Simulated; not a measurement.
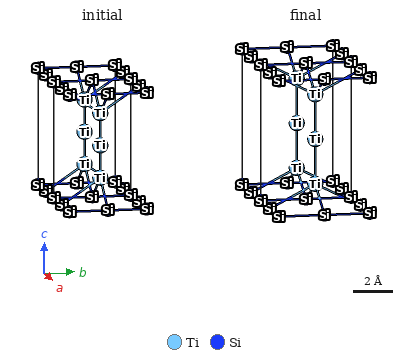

The structure of crystalline TiSi (a generated structure, set up in P4/mmm) (coarse preliminary run) before (left) and after (right) a relaxation, at one scale.

A ball-and-stick model of the cell of the calculation, repeated 2 × 1 × 1 with one cell outlined, seen slightly off an axis.

Level of theory: DFT PBE, scalar-relativistic, plane waves, PAW. Set-up: plane-wave cutoff 420 eV; k-point mesh 4 × 4 × 4; occupations gaussian; smearing width 0.1 eV; no spin polarisation; cell and atoms relaxed; force threshold 0.04 eV/Å; at most 70 steps.

Describe what moved and what it gained.

The largest moves relative to the cell, 0.37 Å, are those of Ti atoms. Si stays in place. The volume changes by +61.4 %, with a = b 4.043 → 4.758 Å (+17.7 %), c 6.083 → 7.091 Å (+16.6 %). Near-neighbour distances that change, for instance: Ti–Ti 1.690 → 2.342 Å, Si–Si 2.859 → 3.364 Å, Si–Si 2.021 → 2.379 Å, Ti–Ti 2.703 → 2.408 Å. Among the angles between lasting bonds that change: Ti–Si–Ti 112.5° → 126.3°, Si–Ti–Si 112.5° → 126.3°, Ti–Ti–Si 123.8° → 116.8°. The space group stays P4/mmm (No. 123). The energy falls by 1323 meV per atom in 9 accepted moves (11 points after the start). Largest force component: 8.7 eV/Å at the start, 0.0089 eV/Å at the end. Pressure: 57.30 GPa at the start and 0.00 GPa at the end. At 2 points the geometry stayed and the basis and grid were re-selected for the new cell (energy shift of 34.2 meV per atom at most each time). The run took 100 s on 1 thread of AMD EPYC (Zen 3), with other jobs on the host, peak memory 0.44 GiB.

Limits of the set-up: the k-point mesh may be coarse for a cell with partly filled bands.
